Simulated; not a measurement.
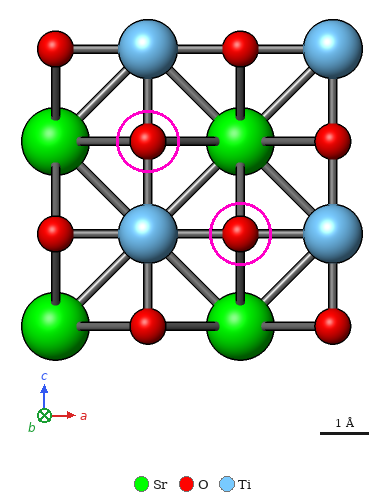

Perfect SrTiO₃. A ball-and-stick model of the atoms within 4.9 Å of one point, in a slice 5.0 Å thick across the line of sight, seen along the b axis.

Method: DFT, PBEsol, PAW, plane waves. Set-up: plane-wave cutoff 420 eV; k-point mesh 1 × 1 × 1; mesh shifted by (0.25, 0.25, 0.25); collinear spin. Fermi-Dirac smearing of 0.01 eV. The axes drawn are those of the host's conventional cell.

An oxygen atom is replaced by strontium and an extra oxygen atom is put between the host's atoms (an interstitial), the two sites 3.4 Å apart at the ringed places, in charge state 0. The supercell has 40 sites, and the atoms are relaxed at the host's cell.

> How do the neighbours respond?

In the host the O atom has 2 Ti at 1.95 Å; the Sr atom ends with 5 O at 2.18 to 2.54 Å. The O atom starts at a place that has, in the undisturbed host, about 4 O at 1.94 to 1.95 Å, 2 Sr at 1.95 Å around it and ends with 2 Ti at 1.87 to 2.07 Å. Of the host's atoms, an oxygen atom moves furthest from its site, by 2.51 Å. The Sr atom itself moves about 3.57 Å from where it was put, the exact value depending on how a shift of the host is counted. The O atom itself moves about 1.16 Å from where it was put, the exact value depending on how a shift of the host is counted. The cell's net moment is 2.00 μB.

The relaxed defect, seen from the same direction:

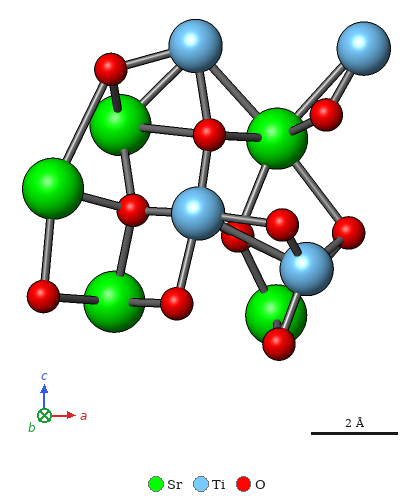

Limits of the set-up: the periodic images lie only 7.8 Å apart, so the values are limited by the cell's size.

Run time: the PBEsol relaxation behind this (41 atoms in its input) took 6.7 min of wall time on 7 threads of Arm Neoverse V2. Command: `dft run in.yaml --threads 7 --pin off --max-ram 13300MiB --runs-dir r --events-out ev --progress --plain`. The machine was shared, so the time is rough. The program was a development build.
